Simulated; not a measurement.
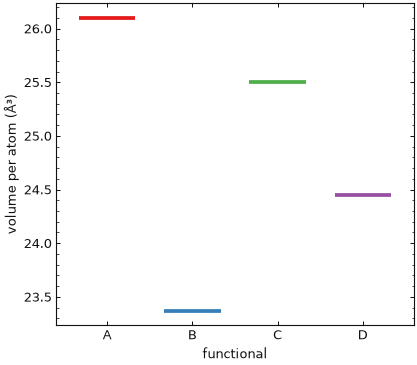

Plotted: volume per atom by functional for BaBrF. The labels are replaced by letters. In alphabetical order the cases are: LDA; PBE; PBEsol; r2SCAN.

Method: relaxed lattice of one prototype by several density functionals, zero stress, symmetry kept, spin-unpolarised plane waves.

```tsv
setting	value
prototype	PbFCl type
atoms in cell	6
periodic directions	3
```

### Which letter stands for which functional?

A: PBE (26.1 Å³); B: LDA (23.4 Å³); C: r2SCAN (25.5 Å³); D: PBEsol (24.5 Å³).

Timing: 4 timed runs behind this (inputs of 6 atoms) took 21 to 29 s of wall time each, on 4 threads of Arm Neoverse V1. The hosts were shared with other jobs. The program was a development build.
